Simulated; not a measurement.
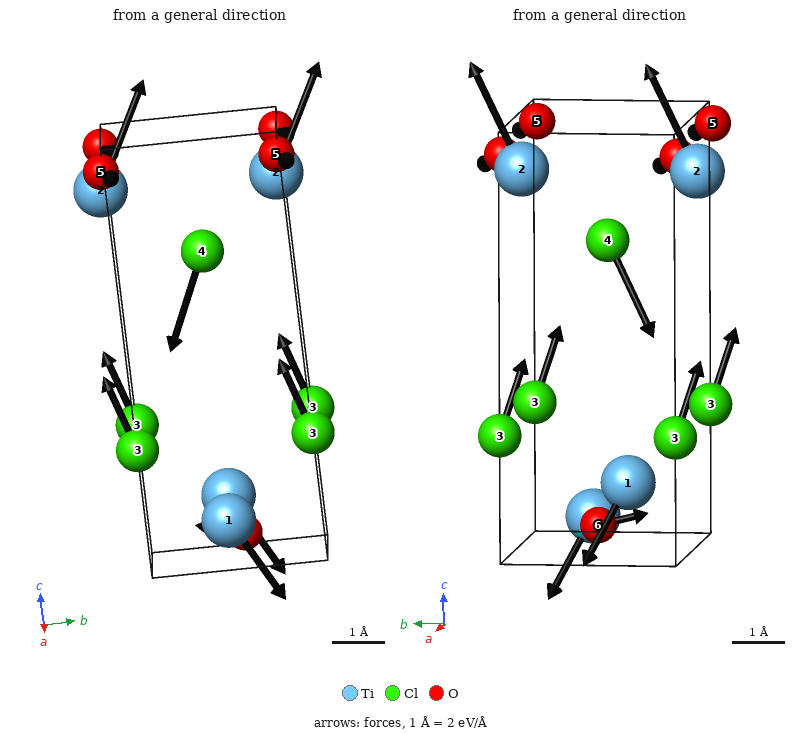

Structure drawing (spheres-only), viewed from two general directions. Thin lines show the simulation cell, with boundary atoms drawn in all their periodic places. The arrows are the computed forces on the atoms.

System: TiClO. Electronic-structure method: DFT, PAW plane waves, PBE+U. Parameters: an energy cutoff of 420 eV, k-points on a 5×5×2 grid, Fermi-Dirac smearing of 0.1 eV, U_eff = 4.21 eV on Ti d, collinear spins.

### Would an optimiser stop at this geometry?

No. The atoms still feel forces of up to about 3.6 eV/Å, far above a usual threshold of 0.01 to 0.03 eV/Å.

### Give the mean magnitude of the force by element.

Mean magnitudes: about Ti 3.3 eV/Å, Cl 2.9 eV/Å, O 1.5 eV/Å.

Note that this is a known structure type with the cell strained and the atoms shaken on purpose, and that it hasn't been relaxed. It went into a calculation with the program.

The run behind this (6 atoms in its input) took 16 s of wall time on one thread (processor not recorded). The program was a development build.
